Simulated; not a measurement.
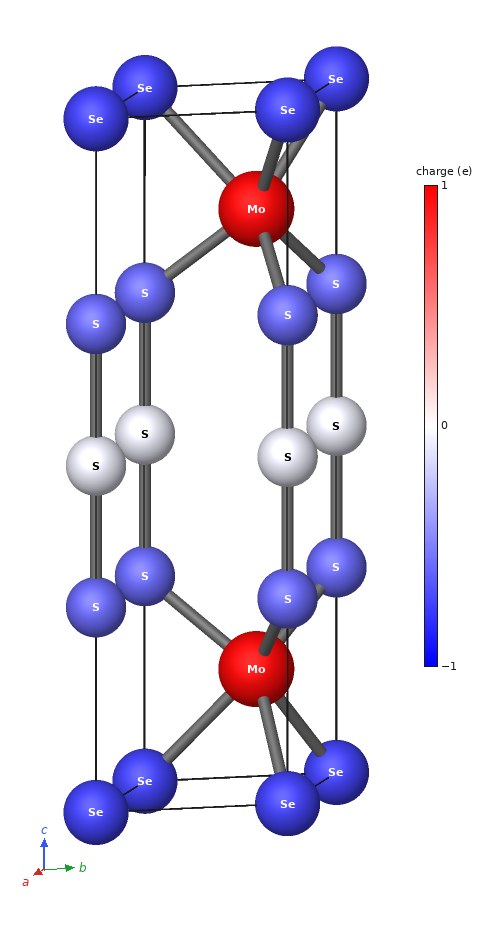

This ball-and-stick model is shown slightly off an axis. The simulation cell is outlined; an atom on or near a face, edge or corner is repeated at each equivalent position. The atoms of this Mo₂SeS₃ cell are coloured by their Bader charge.

Run with DFT PBE, scalar-relativistic, plane waves, PAW and these settings: E_cut = 420 eV, a 12×12×4 k-point mesh, Gaussian smearing of 0.1 eV, no spin polarisation.

Question: Interpret the colouring.

Answer: Most positive: Mo; most negative: Se. Charges: about Mo +1.0 e; Se -0.7 e; S -0.6 to 0.0 e.

Its origin is a random cell made by a generator, so it need not be a real form of the compound. Earlier steps of the study may have refined or changed the cell and positions. It went into a calculation with the program.

The PBE single point behind this (6 atoms in its input) took 3.8 min (wall time) on one thread of Arm Neoverse N1, with a peak memory of 0.62 GiB. The host was shared, so the time is rough. The program was a development build.
